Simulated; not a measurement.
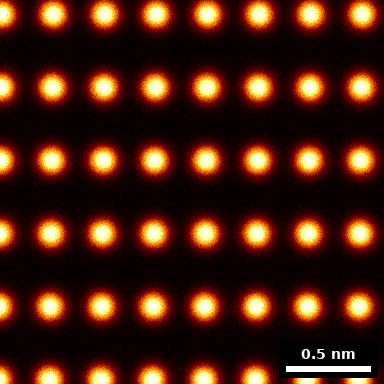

Dark-field STEM-like image of Cs (R-3m, No. 166) along [100]. The image is simulated as a sum over atoms of Z^1.7, blurred by a 1.30 Å probe (no channelling). The probe carries 15 % of its weight in a tail 2.5 times as wide. Shot noise was added. Structure: coordinates from a relaxation with DFT PBE, scalar-relativistic, plane waves, PAW; the starting structure was generated, so it need not be a known form of this composition.

**Describe what the image shows.**

The projected structure repeats with a cell of 3.07 × 4.35 Å, 91°. All columns are alike (Cs). The shortest distance between visible columns is 3.07 Å in projection. Along the beam the structure repeats every 8.64 Å (by the cell; the image doesn't show it).

The PBE cell relaxation behind this needed 13 s (wall time) on one thread (processor not recorded). The program was a development build.
